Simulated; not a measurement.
## Single-point calculation, with input and output: Si5C

The run: single-point calculation of Si5C (P-6m2, 6 atoms in the cell). Method and program: DFT PBE, scalar-relativistic, plane waves, PAW, spin-polarised.

The structure was made by a generator, so it may or may not be a known phase. Figures and captions count atoms from 1; the log counts them from 0 in places.

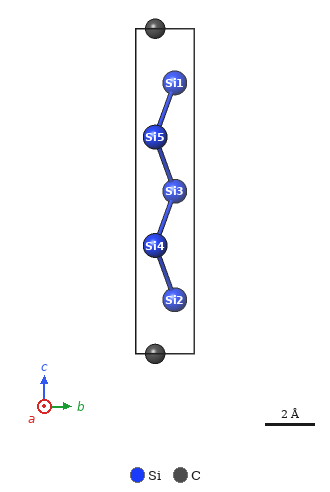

The structure as given in the input (ball-and-stick view of the cell of the calculation, along the a axis; atoms are numbered from 1 in the order of the input). An atom can appear more than once, as a periodic image.

Key numbers:

| quantity | value |
| --- | --- |
| outcome | converged |
| space group (tolerance 0.01 Å) | P-6m2 (187) |
| electrons treated | 24 |
| free energy | −3422.2379 eV |
| Fermi energy | 8.958 eV |
| gap on the k-point mesh | none (metallic) |
| net moment of the cell | 0.00 μB |
| integrated absolute moment | 0.00 μB |
| pressure | −8.67 GPa |
| largest force (length of the vector) | 1.387 eV/Å |
| hardware | 1 thread of Intel Xeon @ 2.50GHz (Skylake/Cascade Lake), 189 GiB of memory available, shared host |
| wall time | 20 s |
| peak memory | 0.34 GiB |

Notes:

Warnings of the run: starting moments were lost or changed.

The input:
```yaml
crystal:
  lattice:
    - [2.77651066, 0.0, 0.0]
    - [-1.38825533, 2.40452877, 0.0]
    - [0.0, 0.0, 13.30012258]
  atoms:
    - { symbol: Si, position: [0.33333333, 0.66666667, 0.83333333] }
    - { symbol: Si, position: [0.33333333, 0.66666667, 0.16666667] }
    - { symbol: Si, position: [0.33333333, 0.66666667, 0.5] }
    - { symbol: Si, position: [0.66666667, 0.33333333, 0.33333333] }
    - { symbol: Si, position: [0.66666667, 0.33333333, 0.66666667] }
    - { symbol: C, position: [0.66666667, 0.33333333, 0.0], spin: 1.0 }
basis:
  ecutwfc: 420
kpoints:
  mp_grid: { grid: [6, 6, 2] }
hamiltonian:
  xc: pbe
scf:
  occupations: { method: gaussian, width: 0.1 }
  lower_state_search: "off"
output:
  forces: true
  stress: true
  eigenvalues: true
  populations: true
magnetization:
  spin_polarized: true
```

Command:
```bash
dft run input.yaml --threads 1 --pin off --max-ram 2560MiB --backend cpu --events-out ev --progress --plain --runs-dir out
```

Log:
```
Engine: dft, x86_64-unknown-linux-gnu
Pseudopotentials: kind: paw
Pseudopotential: Si, paw, valence charge 4, recommended cutoff 420 eV (normal), Si.paw
Pseudopotential: C, paw, valence charge 4, recommended cutoff 420 eV (normal), C.paw
Functional definition: PBE
  parameter kappa = 0.804
  parameter beta = 0.06672455060314922
  exchange = pbe_x(kappa = kappa, mu = beta*pi^2/3)
  correlation = pbe_c(beta = beta)
Crystal: 6 atoms, lattice volume = 88.794 Å³
Basis set: ecut = 420 eV, 1749 PW (Γ), exchange–correlation on 40×40×180 points (8 copies of the dense FFT grid, shifted against one another)
Bands: 19, of which v1, the nominal top of the filled ones, is band 12 counted from 1 (11 counted from 0)
Symmetry: 12 space group operations
Space group: P-6m2 (ITA 187), of the structure as read, at distance tolerance 4.5e-5 Å
Magnetic group: BNS 187.209 (UNI 1439), of the structure as read, at distance tolerance 4.5e-5 Å
k-points: 14 of 72 (time reversal used)
Non-local potential: Si, projectors of the file, l = 0: 2, l = 1: 2, l = 2: 2
Non-local potential: C, projectors of the file, l = 0: 2, l = 1: 2, l = 2: 1
PAW form: soft (Blöchl's): semilocal exchange-correlation on the pseudo side does not see the compensation charge
PAW one-centre angular grid: Si, 110 points (default); XC on 64 Gauss nodes
PAW one-centre angular grid: C, 110 points (default); XC on 64 Gauss nodes
Initial density: superposition of atomic densities (chi_scale 0.1, normalization cell, long waves 88 % of neutral atoms (reshape's long-wave potential 1.88 eV rms, cloud 1.87 Å wide))
Starting moments: Σ|m| = 1 μB on 1 of 6 sites
Initial wavefunctions: pseudopotential atomic-orbital guess
Functional: x = pbe(κ = 0.804, μ = 0.2195149727645171), c = pbe(β = 0.06672455060314922)
SCF iter   1: F=—  HF=-3422.672323 eV  |F-HF|=—  |Δ(HF+E_count)|=         —  Δρ=2.77e-2 (↑2.77e-2 ↓1.18e-2)  dr2=1.17e1  dr2_m=1.02e-1  M=0.448 μB ∫|m|=0.535 μB  β_m=0.30  ethr=3.10e-3  ⟨swp⟩=6.8  Hψ=3130  notcnv=0
preconditioner: auto → none  [metal: Δε(μ)=0.037 eV  Ē_g=8.175 eV  σ=0.100 eV  W_gap=0.20  n_scr=8 (ndim 8)  ℏωp=19.3 eV  f_vac=0.000  D(μ)=2.52/eV (n_scr^D=8)  sad-step TF]
SCF iter   2: F=—  HF=-3422.316835 eV  |F-HF|=—  |Δ(HF+E_count)|=   3.55e-1  Δρ=1.55e-2 (↑1.55e-2 ↓9.21e-3)  dr2=3.43e0  dr2_m=5.05e-2  M=0.424 μB ∫|m|=0.516 μB  β_m=0.30  ethr=3.10e-3  ⟨swp⟩=2.1  Hψ=844  notcnv=0  defer=15
SCF iter   3: F=—  HF=-3422.305960 eV  |F-HF|=—  |Δ(HF+E_count)|=   1.09e-2  Δρ=1.43e-2 (↑7.26e-3 ↓1.43e-2)  dr2=4.02e0  dr2_m=5.02e-2  M=0.232 μB ∫|m|=0.401 μB  β_m=0.30  ethr=3.10e-3  ⟨swp⟩=2.4  Hψ=674  notcnv=0  defer=15
SCF iter   4: F=—  HF=-3422.379622 eV  |F-HF|=—  |Δ(HF+E_count)|=   7.37e-2  Δρ=1.24e-2 (↑1.24e-2 ↓6.02e-3)  dr2=5.16e0  dr2_m=2.63e-2  M=0.285 μB ∫|m|=0.383 μB  β_m=0.30  ethr=3.10e-3  ⟨swp⟩=2.0  Hψ=758  notcnv=0  defer=33
SCF iter   5: F=—  HF=-3422.198252 eV  |F-HF|=—  |Δ(HF+E_count)|=   1.81e-1  Δρ=6.81e-3 (↑6.81e-3 ↓4.40e-3)  dr2=1.16e-1  dr2_m=2.43e-2  M=0.167 μB ∫|m|=0.320 μB  β_m=0.30  ethr=3.10e-3  ⟨swp⟩=2.0  Hψ=718  notcnv=0  defer=55
SCF iter   6: F=—  HF=-3422.207021 eV  |F-HF|=—  |Δ(HF+E_count)|=   8.77e-3  Δρ=5.92e-3 (↑3.87e-3 ↓5.92e-3)  dr2=3.49e-2  dr2_m=1.90e-2  M=0.108 μB ∫|m|=0.278 μB  β_m=0.30  ethr=4.82e-4  ⟨swp⟩=1.1  Hψ=622  notcnv=0  defer=61
SCF iter   7: F=—  HF=-3422.215839 eV  |F-HF|=—  |Δ(HF+E_count)|=   8.82e-3  Δρ=4.74e-3 (↑4.74e-3 ↓3.51e-3)  dr2=1.46e-2  dr2_m=1.37e-2  M=0.086 μB ∫|m|=0.238 μB  β_m=0.30  ethr=1.46e-4  ⟨swp⟩=1.4  Hψ=533  notcnv=0  defer=61
SCF iter   8: F=—  HF=-3422.222068 eV  |F-HF|=—  |Δ(HF+E_count)|=   6.23e-3  Δρ=3.75e-3 (↑3.14e-3 ↓3.75e-3)  dr2=4.61e-3  dr2_m=9.63e-3  M=0.067 μB ∫|m|=0.207 μB  β_m=0.30  ethr=6.07e-5  ⟨swp⟩=1.3  Hψ=498  notcnv=0  defer=61
SCF iter   9: F=—  HF=-3422.226562 eV  |F-HF|=—  |Δ(HF+E_count)|=   4.49e-3  Δρ=2.95e-3 (↑2.95e-3 ↓2.88e-3)  dr2=7.14e-5  dr2_m=6.91e-3  M=0.053 μB ∫|m|=0.178 μB  β_m=0.30  ethr=1.92e-5  ⟨swp⟩=1.4  Hψ=481  notcnv=0  defer=61
SCF iter  10: F=—  HF=-3422.229815 eV  |F-HF|=—  |Δ(HF+E_count)|=   3.25e-3  Δρ=2.47e-3 (↑2.43e-3 ↓2.47e-3)  dr2=1.58e-5  dr2_m=4.90e-3  M=0.043 μB ∫|m|=0.153 μB  β_m=0.30  ethr=2.97e-7  ⟨swp⟩=2.1  Hψ=819  notcnv=0  defer=64
SCF iter  11: F=—  HF=-3422.232104 eV  |F-HF|=—  |Δ(HF+E_count)|=   2.29e-3  Δρ=2.09e-3 (↑2.09e-3 ↓2.05e-3)  dr2=7.90e-6  dr2_m=3.50e-3  M=0.035 μB ∫|m|=0.131 μB  β_m=0.30  ethr=6.59e-8  ⟨swp⟩=2.8  Hψ=875  notcnv=0  defer=64
Mixer restart at iter 11: flushing history
spin-set hold released at iteration 11 (site moments contracting): the magnetisation degrees of freedom join the quasi-Newton model from the next iteration; the mixer history was flushed
SCF iter  12: F=—  HF=-3422.233736 eV  |F-HF|=—  |Δ(HF+E_count)|=   1.63e-3  Δρ=1.80e-3 (↑1.69e-3 ↓1.80e-3)  dr2=4.10e-4  dr2_m=2.48e-3  M=0.030 μB ∫|m|=0.113 μB  β_m=0.65  ethr=3.29e-8  ⟨swp⟩=3.1  Hψ=975  notcnv=0  defer=64
SCF iter  13: F=—  HF=-3422.241717 eV  |F-HF|=—  |Δ(HF+E_count)|=   7.98e-3  Δρ=2.65e-3 (↑2.65e-3 ↓8.49e-4)  dr2=1.80e-1  dr2_m=1.15e-3  M=0.019 μB ∫|m|=0.076 μB  β_m=0.14  ethr=3.29e-8  ⟨swp⟩=3.6  Hψ=1130  notcnv=0  defer=64  recentre
SCF iter  14: F=—  HF=-3422.235959 eV  |F-HF|=—  |Δ(HF+E_count)|=   5.76e-3  Δρ=1.19e-3 (↑1.19e-3 ↓1.15e-3)  dr2=7.36e-6  dr2_m=1.12e-3  M=0.020 μB ∫|m|=0.079 μB  β_m=0.36  ethr=3.29e-8  ⟨swp⟩=3.2  Hψ=1023  notcnv=0  defer=64
SCF iter  15: F=—  HF=-3422.237862 eV  |F-HF|=—  |Δ(HF+E_count)|=   1.90e-3  Δρ=2.40e-4 (↑1.92e-4 ↓2.40e-4)  dr2=3.78e-4  dr2_m=2.26e-5  M=0.001 μB ∫|m|=0.009 μB  β_m=0.27  ethr=3.07e-8  ⟨swp⟩=3.5  Hψ=1233  notcnv=0  defer=64
SCF iter  16: F=—  HF=-3422.237811 eV  |F-HF|=—  |Δ(HF+E_count)|=   5.08e-5  Δρ=1.88e-4 (↑1.77e-4 ↓1.88e-4)  dr2=1.24e-5  dr2_m=2.68e-5  M=0.000 μB ∫|m|=0.010 μB  β_m=0.45  ethr=3.07e-8  ⟨swp⟩=2.9  Hψ=820  notcnv=0  defer=64
SCF iter  17: F=—  HF=-3422.237857 eV  |F-HF|=—  |Δ(HF+E_count)|=   4.64e-5  Δρ=1.05e-4 (↑1.05e-4 ↓9.60e-5)  dr2=1.79e-6  dr2_m=8.11e-6  M=0.001 μB ∫|m|=0.006 μB  β_m=0.71  ethr=3.07e-8  ⟨swp⟩=2.0  Hψ=787  notcnv=0  defer=64
SCF iter  18: F=—  HF=-3422.237880 eV  |F-HF|=—  |Δ(HF+E_count)|=   2.30e-5  Δρ=3.54e-5 (↑2.97e-5 ↓3.54e-5)  dr2=7.92e-6  dr2_m=4.14e-7  M=0.001 μB ∫|m|=0.002 μB  β_m=0.55  ethr=7.45e-9  ⟨swp⟩=2.9  Hψ=923  notcnv=0  defer=64
SCF iter  19: F=—  HF=-3422.237879 eV  |F-HF|=—  |Δ(HF+E_count)|=   1.02e-6  Δρ=1.79e-5 (↑1.79e-5 ↓1.53e-5)  dr2=2.41e-7  dr2_m=2.06e-7  M=0.001 μB ∫|m|=0.001 μB  β_m=0.58  ethr=7.45e-9  ⟨swp⟩=2.0  Hψ=748  notcnv=0  defer=64
iter 20 did not close the SCF: its close was put off for a magnetic moment that had not settled (scf_convergence_deferred on its scf_iter line)
SCF iter  20: F=-3422.237880 eV  HF=-3422.237880 eV  |F-HF|=5.64e-8  |Δ(HF+E_count)|=   3.82e-7  Δρ=8.01e-6 (↑8.01e-6 ↓7.41e-6)  dr2=2.32e-8  dr2_m=4.70e-8  M=0.000 μB ∫|m|=0.000 μB  β_m=0.62  ethr=4.17e-10  ⟨swp⟩=9.0  Hψ=2820  notcnv=0
iter 21 did not close the SCF: its close was put off for a magnetic moment that had not settled (scf_convergence_deferred on its scf_iter line)
SCF iter  21: F=-3422.237880 eV  HF=-3422.237880 eV  |F-HF|=1.49e-9  |Δ(HF+E_count)|=   1.09e-7  Δρ=1.80e-6 (↑1.59e-6 ↓1.80e-6)  dr2=5.50e-9  dr2_m=1.86e-9  M=0.000 μB ∫|m|=0.000 μB  β_m=0.74  ethr=9.65e-11  ⟨swp⟩=2.0  Hψ=1700  notcnv=0
iter 22 did not close the SCF: its close was put off for a magnetic moment that had not settled (scf_convergence_deferred on its scf_iter line)
SCF iter  22: F=-3422.237880 eV  HF=-3422.237880 eV  |F-HF|=1.72e-8  |Δ(HF+E_count)|=   4.93e-9  Δρ=7.63e-7 (↑7.63e-7 ↓5.06e-7)  dr2=1.78e-8  dr2_m=1.19e-10  M=0.000 μB ∫|m|=0.000 μB  β_m=0.62  ethr=2.29e-11  ⟨swp⟩=1.0  Hψ=1398  notcnv=0  recentre
iter 23 did not close the SCF: its close was put off for a magnetic moment that had not settled (scf_convergence_deferred on its scf_iter line)
SCF iter  23: F=-3422.237880 eV  HF=-3422.237880 eV  |F-HF|=3.73e-9  |Δ(HF+E_count)|=  1.86e-10  Δρ=3.83e-7 (↑3.83e-7 ↓3.44e-7)  dr2=3.93e-9  dr2_m=6.21e-11  M=0.000 μB ∫|m|=0.000 μB  β_m=0.55  ethr=2.29e-11  ⟨swp⟩=1.0  Hψ=1153  notcnv=0
SCF iter  24: F=-3422.237880 eV  HF=-3422.237880 eV  |F-HF|=4.39e-10  |Δ(HF+E_count)|=  2.27e-11  Δρ=2.00e-7 (↑1.41e-7 ↓2.00e-7)  dr2=4.91e-10  dr2_m=2.01e-11  M=0.000 μB ∫|m|=0.000 μB  ethr=1.64e-11  ⟨swp⟩=1.0  Hψ=1102  notcnv=0
WARN: the starting moments were not kept: the SCF closed with an absolute magnetisation of 1.0e-5 μB, where they sum to 1 μB in size (1 site). That is at most 0.1 of that sum. Measured as dr2_m measures the in/out step, that magnetisation stands 5.0e-12 eV from none, at or under the dr2_threshold of 1.0e-7 eV: it is no larger than a step whose dr2_m would equal this threshold. The system may hold no moment; this SCF shows only that its start led to no more than that. To try another start: raise the starting moments (crystal.atoms[].spin, magnetization.per_species, magnetization.initial_magnetization, or on a non-collinear deck that types none of these the spinor_matrix: blocks that start its atoms; where the total moment is fixed, keep their sum and leave initial_magnetization as it is; typed ones take the place of any that the run laid by itself, positive ones on a crystal's lanthanoids without a Hubbard term where scf.initial_density.shell_occupations: [] is typed) or, if the notice of its spin-set hold's release reads "site moments contracting" or "site moments show no strong build", lengthen the hold (scf.mixing.spin_hold: { on: { confirm: 4 } }). Each may lead to a state that holds a moment. A second SCF, from the converged charge density, with the starting moments and any scf.initial_density.shell_occupations laid on it anew, would have followed, and was not run: the deck does not ask for one (magnetization.retry_lost_moments is false, the default). To let it run, set magnetization.retry_lost_moments: true and run the deck again, where that key's refused combinations let it; where memory then withholds it, that run's warning says so.
SCF 1 converged in 24 iterations: F = -3422.237880 eV  dr2 = 4.91e-10
  greatest PAW one-centre occupation: 0.754 electrons in one spin orbital (limit 2), on the C atom at site 5 (counted from 0), in its partial waves of l = 0
```

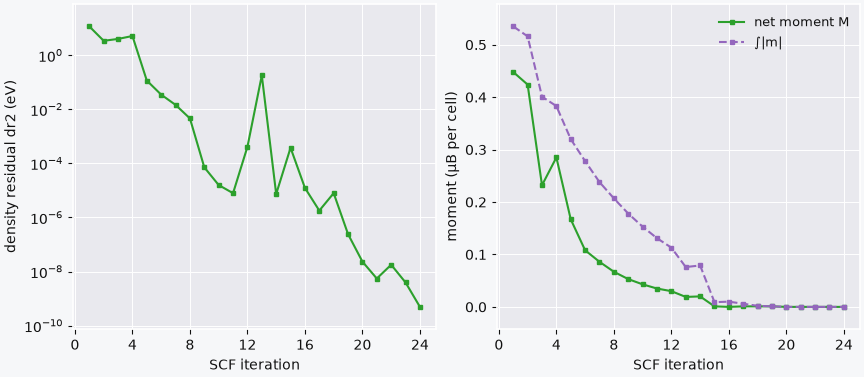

Convergence of the self-consistent field: density residual dr2 and magnetic moment against the SCF iteration. The residual falls unevenly and jumps up by a factor of two or more 5 times on the way down. The net moment goes from 0.4 to 0.0 μB per cell, and ∫|m| falls to zero.

```
SCF converged after 24 iterations
Magnetization: 0.0000 μB (12.0000 up, 12.0000 down)
Absolute magnetization: 0.0000 μB (∫|ρ↑−ρ↓|, with the PAW one-centre terms)
Spin contamination: 0.0000 ħ² per cell (⟨S²⟩ above its minimum at these occupations)
Per-site moments (μB) at R_I (Å): [(7.158018672827846e-8, 1.1284247777770593), (7.158018672830578e-8, 1.128424777777059), (1.9182698855992286e-6, 1.1284248222335638), (1.1747545747269547e-6, 1.128424777777059), (1.1747545747152697e-6, 1.1284247777770593), (-6.674363575424732e-8, 1.1284248222335638)]
Free energy (F): -3422.237880 eV
Harris-Foulkes:  -3422.237880 eV  (|F-HF|=4.39e-10)
Internal energy: -3422.227070 eV  (E = F + TS)
E sigma→0 (E₀):  -3422.232475 eV
Entropy (-TS):   -0.010810 eV (-1.802 meV/atom)
Fermi energy:    8.958262 eV
--- Per-component energies (eV) ---
  E_band       = 85.968871
  E_kinetic    = 270.897862
  E_local      = -75.126611  (includes V_loc(G=0)·N_el)
  E_nonlocal   = 154.341092
  E_hartree    = 19.062282
  E_xc         = -321.235968
  E_vxc        = -289.441138  (∫ρ·V_xc dr)
  E_paw        = -2657.142059  (= ΣΔE_a)
  E_vpaw       = -12.826942  (= ΣTr[D̂ρ^β])
  E_aug_tail   = 0.000037  (compensation charges beyond the density's cutoff)
  E_ewald      = -813.023705
  E_smearing   = -0.010810  (= −TS)
  E_closure    = 0.000000  (closes the sum)
  Σ components = -3422.237880   (vs F -3422.237880, Δ=0.00e0)
--- Forces (eV/Å), atoms counted from 1 ---
  atom   1  Si     0.00000000    -0.00000000     1.38673732
  atom   2  Si     0.00000000    -0.00000000    -1.38673732
  atom   3  Si     0.00000000    -0.00000000     0.00000000
  atom   4  Si     0.00000000     0.00000000     0.17991403
  atom   5  Si     0.00000000     0.00000000    -0.17991403
  atom   6  C      0.00000000     0.00000000     0.00000000
  max |Σ_I F_I| component: 2.22e-16 eV/Å
--- Stress (GPa, compression-positive) ---
       -4.785470       0.000000       0.000000
        0.000000      -4.785470       0.000000
        0.000000       0.000000     -16.425058
  P = ⅓ Tr σ = -8.6653 GPa (-86.653 kbar)
--- Band table (eV; the first three rows and the last of 28) ---
  k-point 0 ↑: bands = ["-4.9754", "-4.2204", "-3.6974", "-1.7815", "-1.4488", "1.7135", "2.9689", "7.5504", "7.6630", "12.1664", "12.1664", "12.9831", "14.3094", "16.8402", "16.8402", "17.3967", "17.3967", "18.2678", "18.2678"]
  k-point 1 ↑: bands = ["-4.9308", "-4.4393", "-3.0428", "-2.8677", "-0.1821", "0.4313", "4.5931", "5.1819", "10.2674", "10.8297", "12.1663", "12.1663", "15.7739", "16.8310", "16.8310", "17.4255", "17.4255", "17.7467", "18.2360"]
  k-point 2 ↑: bands = ["-4.2838", "-3.5276", "-3.0563", "-1.1715", "-0.7644", "2.3512", "3.6087", "8.0852", "8.2080", "10.4568", "11.7354", "11.7619", "12.2399", "13.3672", "13.6433", "14.5731", "14.9102", "14.9868", "15.1684"]
  k-point 13 ↓: bands = ["1.1925", "2.9059", "2.9073", "3.4671", "3.8239", "4.1106", "4.6539", "4.6693", "4.7589", "5.4234", "5.8839", "6.4372", "6.9652", "7.5916", "7.8198", "8.3335", "8.6944", "8.8627", "11.0063"]
--- Löwdin populations: 6 sites ---
  site symbol       q [e]    m [muB]
     0     Si      3.7441     0.0000
     1     Si      3.7441     0.0000
     2     Si      3.9102     0.0000
     3     Si      3.9097     0.0000
     4     Si      3.9097     0.0000
     5      C      4.3135    -0.0000
  spilling = 0.019531 (of n_electrons = 24.000000)
```

File populations.tsv:
```
# site	symbol	l	j	q_up	q_dn
# orbitals = lowdin
# n_electrons = 24.000000
# spilling = 0.019531
0	Si	0_3S	-	0.743411	0.743411
0	Si	1_3P	-	1.128641	1.128641
1	Si	0_3S	-	0.743411	0.743411
1	Si	1_3P	-	1.128641	1.128641
2	Si	0_3S	-	0.740054	0.740053
2	Si	1_3P	-	1.215041	1.215039
3	Si	0_3S	-	0.724488	0.724488
3	Si	1_3P	-	1.230344	1.230342
4	Si	0_3S	-	0.724488	0.724488
4	Si	1_3P	-	1.230344	1.230342
5	C	0_2S	-	0.920157	0.920157
5	C	1_2P	-	1.236608	1.236609
```

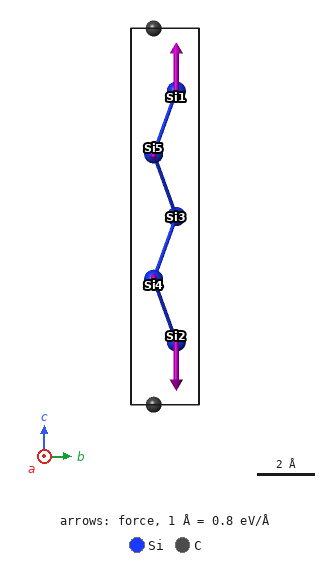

Forces on the atoms as pink arrows (ball-and-stick view of the cell of the calculation, along the a axis; atoms are numbered from 1 in the order of the input). The largest act on Si1, Si2 (1.39 eV/Å). The geometry is not a stationary point of this energy.

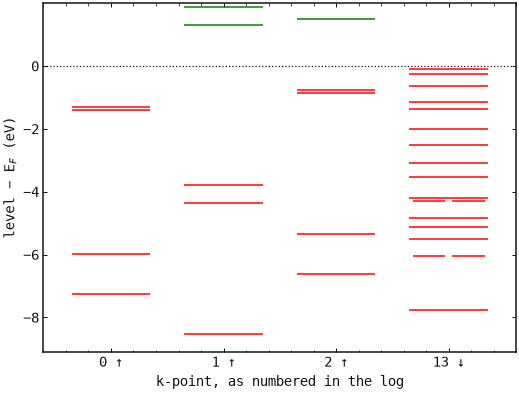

Kohn–Sham levels near the Fermi level (dotted) at the few k-points that the log prints; levels within 0.02 eV of each other stand side by side. The system is metallic on the full mesh.
